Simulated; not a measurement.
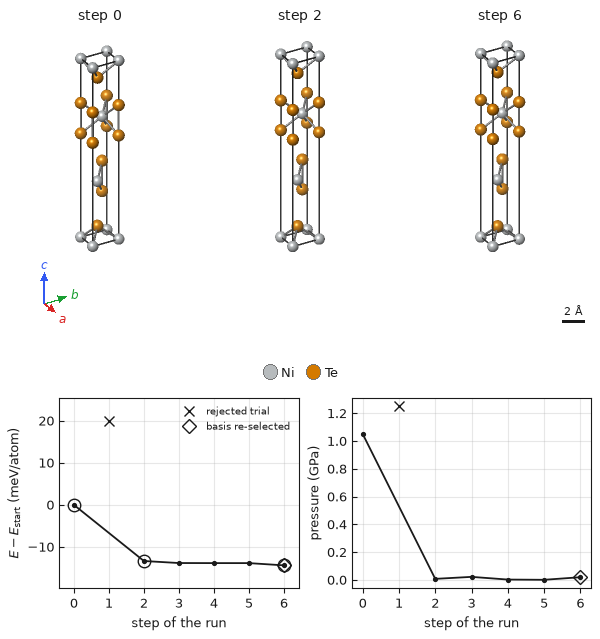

Frames of a relaxation of crystalline NiTe₂ (built on the 3R (MoS2) bulk type), marked on the history of the run. The picture is a ball-and-stick view of the conventional cell (3 times the calculation's cell), seen slightly off an axis. Lengths and directions refer to the drawn axes.

All numbers below come from an electronic-structure code, DFT, r2SCAN+rVV10, plane waves, PAW. Settings: plane-wave cutoff 500 eV; k-point mesh 8 × 8 × 8; occupations fermi dirac; smearing width 0.02 eV; no spin polarisation; cell and atoms relaxed; force threshold 0.005 eV/Å.

Describe the path.

The energy falls by 14.4 meV per atom in 4 accepted moves (6 points after the start). The largest force component goes from 0.42 to 0.0012 eV/Å. Pressure: 1.05 GPa at the start and 0.02 GPa at the end. The line search rejected the trial step at point 1 of the run, counted from 0. The SCF was repeated once at an unchanged geometry on a basis and grid sized afresh for the cell, which shifted the energy by 0.5 meV per atom at most. The atom that moves furthest relative to the cell is a Te atom (0.089 Å along +c). By element the largest moves are Te 0.089 Å, Ni 0.005 Å. The volume changes by +5.5 %, with a = b 3.668 → 3.716 Å (+1.3 %), c 17.482 → 17.971 Å (+2.8 %). Among the contacts that change: Te–Te 2.978 → 2.888 Å, Ni–Te 2.599 → 2.592 Å. Bond angles that change, for instance: Te–Ni–Te 70.2° → 67.9°. The space group stays R3m (No. 160). Energy changes below include the shifts from bases selected anew. From step 0 to 2: Te atoms move most (0.07 Å), volume +4.5 %, energy −13.4 meV per atom. From step 2 to 6: a Te atom moves most (0.02 Å), volume +0.9 %, energy −1.0 meV per atom.

Timing: the r2SCAN+rVV10 relaxation behind this (3 atoms in its input) took 5.1 min on 2 threads of Intel Xeon at 2.5 GHz (Skylake/Cascade Lake), with a peak memory of 0.71 GiB. Launch command: `dft run input.yaml --threads 2 --pin off --max-ram 2211MiB --backend cpu --events-out ev --progress --plain --runs-dir out`. The host was shared, and the program was a development build.
